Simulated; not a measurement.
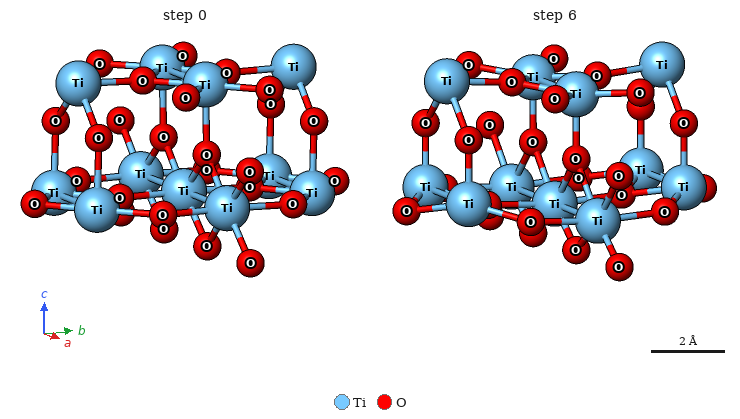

The structure of a slab of composition Ti$_{12}$O$_{24}$ before (left) and after (right) a relaxation, at one scale.

Style: ball-and-stick. Shown: the atoms within 5.0 Å of the atom that moves most (axes of the 2 × 1 repeat of the cell, outlined in the plane, without the vacuum (origin shifted)), slightly off an axis.

These are results of DFT, PBEsol, PAW, plane waves, not measurements. Settings: plane-wave cutoff 420 eV; k-point mesh 6 × 3 × 1; no spin polarisation; atoms relaxed in a fixed cell; force threshold 0.03 eV/Å; at most 80 steps.

Summarise the run.

Answer. After 6 geometry steps the energy has fallen by 2.810 eV per cell of the calculation. Largest force component: 3 eV/Å at the start, 0.0082 eV/Å at the end. The largest move relative to the structure's centre is that of a Ti atom, 0.35 Å along the normal (−c). Largest moves by element: Ti 0.35 Å, O 0.24 Å. The cell doesn't change. Among the contacts that change: O–Ti 2.003 → 1.791 Å, O–Ti 1.920 → 2.090 Å, O–Ti 1.971 → 1.814 Å, O–Ti 1.964 → 2.090 Å. Bond angles that change, for instance: Ti–O–Ti 96.6° → 108.2°, Ti–O–Ti 98.3° → 89.3°, Ti–O–Ti 129.2° → 135.3°.

Cost: the PBEsol relaxation behind this (36 atoms in its input) took 8 s (wall time) on one NVIDIA GB200 GPU, with 8 threads of Arm Neoverse V2. Launch command: `dft run in.yaml --threads 8 --pin off --max-ram 118750MiB --runs-dir r --events-out ev --progress --plain --backend cuda --devices 0, --max-vram 170GiB`. The host was shared, and the program was a development build.
